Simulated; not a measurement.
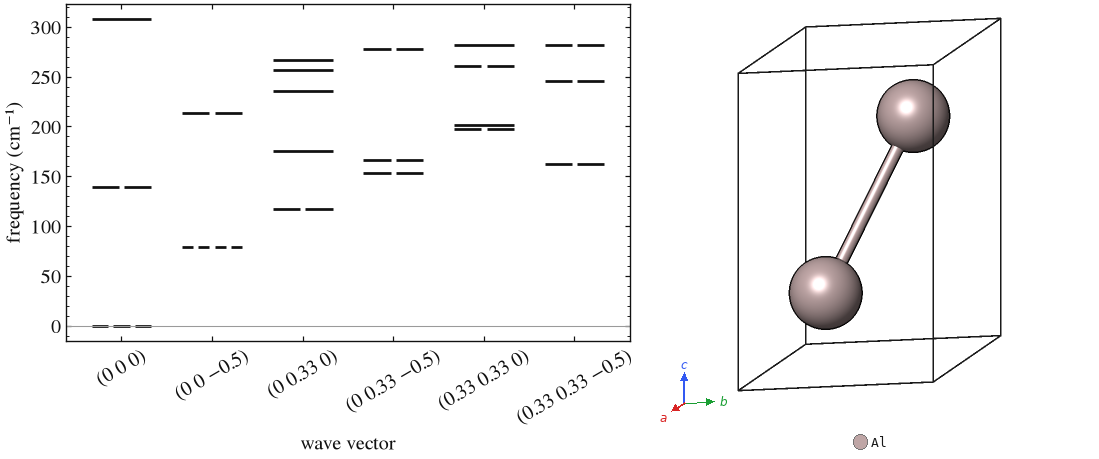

The figure shows the phonon frequencies at several wave vectors (in fractions of the reciprocal vectors of the given cell) for Al, space group P6_3/mmc (No. 194). Imaginary frequencies are drawn as negative. The cell is drawn beside the plot.

Structure:
```xyz
2
Lattice="1.4274 -2.4723 0.0000 1.4274 2.4723 0.0000 0.0000 0.0000 4.7209" Properties=species:S:1:pos:R:3 pbc="T T T"
Al    1.4274    0.8241    3.5407
Al    1.4274   -0.8241    1.1802
```

Method: harmonic phonon frequencies at the irreducible points of a q mesh with atoms at rest in the given cell, q in fractions of the reciprocal cell vectors, no long-range term at q = 0, imaginary frequencies are negative, the first points where there are many; plane waves with PAW datasets. Level: PBE, no spin polarisation.

- wave cutoff: 420 eV
- k mesh: 24×24×12
- occupations: Fermi–Dirac
- smearing width: 0.15 eV
- pressure: 0 GPa
- phonon method: linear response
- q mesh: 3×3×2

> What do the frequencies say about stability?

No frequency is imaginary, so the structure is stable to these displacements at the wave vectors computed.

> What is the highest frequency?

The highest mode among the wave vectors computed lies at 307.4 cm⁻¹, at (0 0 0).

Limits of the calculation: levels loosely converged; metal sensitive to the k mesh; structure snapped to symmetry.

The computed values:

```json
{"at": "(0 0 0)", "frequency (cm⁻¹)": "0.0"}
{"at": "(0 0 0)", "frequency (cm⁻¹)": "0.0"}
{"at": "(0 0 0)", "frequency (cm⁻¹)": "0.0"}
{"at": "(0 0 0)", "frequency (cm⁻¹)": "138.9"}
{"at": "(0 0 0)", "frequency (cm⁻¹)": "138.9"}
{"at": "(0 0 0)", "frequency (cm⁻¹)": "307.4"}
{"at": "(0 0 -0.5)", "frequency (cm⁻¹)": "78.6"}
{"at": "(0 0 -0.5)", "frequency (cm⁻¹)": "78.6"}
{"at": "(0 0 -0.5)", "frequency (cm⁻¹)": "78.6"}
{"at": "(0 0 -0.5)", "frequency (cm⁻¹)": "78.6"}
{"at": "(0 0 -0.5)", "frequency (cm⁻¹)": "213.9"}
{"at": "(0 0 -0.5)", "frequency (cm⁻¹)": "213.9"}
{"at": "(0 0.33 0)", "frequency (cm⁻¹)": "117.2"}
{"at": "(0 0.33 0)", "frequency (cm⁻¹)": "118.7"}
{"at": "(0 0.33 0)", "frequency (cm⁻¹)": "175.3"}
{"at": "(0 0.33 0)", "frequency (cm⁻¹)": "235.5"}
{"at": "(0 0.33 0)", "frequency (cm⁻¹)": "256.4"}
{"at": "(0 0.33 0)", "frequency (cm⁻¹)": "266.6"}
{"at": "(0 0.33 -0.5)", "frequency (cm⁻¹)": "153.1"}
{"at": "(0 0.33 -0.5)", "frequency (cm⁻¹)": "153.1"}
{"at": "(0 0.33 -0.5)", "frequency (cm⁻¹)": "165.9"}
{"at": "(0 0.33 -0.5)", "frequency (cm⁻¹)": "165.9"}
{"at": "(0 0.33 -0.5)", "frequency (cm⁻¹)": "278.0"}
{"at": "(0 0.33 -0.5)", "frequency (cm⁻¹)": "278.0"}
{"at": "(0.33 0.33 0)", "frequency (cm⁻¹)": "196.9"}
{"at": "(0.33 0.33 0)", "frequency (cm⁻¹)": "196.9"}
{"at": "(0.33 0.33 0)", "frequency (cm⁻¹)": "201.7"}
{"at": "(0.33 0.33 0)", "frequency (cm⁻¹)": "260.4"}
{"at": "(0.33 0.33 0)", "frequency (cm⁻¹)": "260.4"}
{"at": "(0.33 0.33 0)", "frequency (cm⁻¹)": "281.8"}
{"at": "(0.33 0.33 -0.5)", "frequency (cm⁻¹)": "161.8"}
{"at": "(0.33 0.33 -0.5)", "frequency (cm⁻¹)": "161.8"}
{"at": "(0.33 0.33 -0.5)", "frequency (cm⁻¹)": "245.9"}
{"at": "(0.33 0.33 -0.5)", "frequency (cm⁻¹)": "245.9"}
{"at": "(0.33 0.33 -0.5)", "frequency (cm⁻¹)": "282.0"}
{"at": "(0.33 0.33 -0.5)", "frequency (cm⁻¹)": "282.0"}
```

The PBE phonon run behind this needed 7 min of wall time on one thread of Arm Neoverse V1, with a peak memory of 1.8 GiB. Command: `dft run input.yaml --threads 1 --pin off --max-ram 2560MiB --backend cpu --events-out ev --progress --plain --runs-dir out`. The host was shared with other jobs. The program was a development build.
